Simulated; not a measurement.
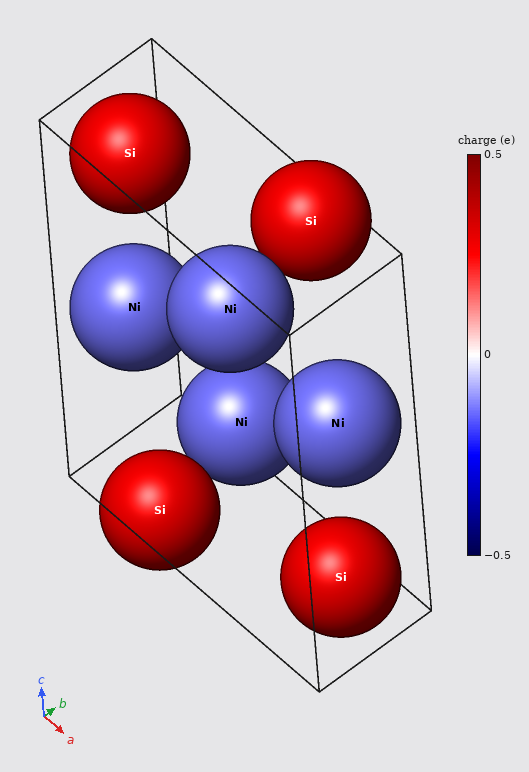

We look at a spheres-only model of the crystal slightly off an axis. The simulation cell is drawn as a box. The atoms of this SiNi2 cell are coloured by their Bader charge.

Run with DFT, PAW plane waves, PBE and these settings: a kinetic-energy cutoff of 420 eV, 10×10×10 k-mesh, Fermi-Dirac smearing of 0.1 eV, no spin polarisation (a spin-restricted run, not always the ground state).

> Describe the charge distribution among the elements.

Most positive: Si; most negative: Ni. Charges: about Si +0.3 e; Ni -0.1 e. Little charge moves, as in a metallic or covalent solid.

Note that this is a generated cell, made by putting these elements into a known structure type (the compound may or may not exist in this form), and that it hasn't been relaxed. An electronic-structure calculation with the program was run on it.

Timing: the run behind this (6 atoms in its input) took 83 s (wall time) on one thread (processor not recorded). The program was a development build.
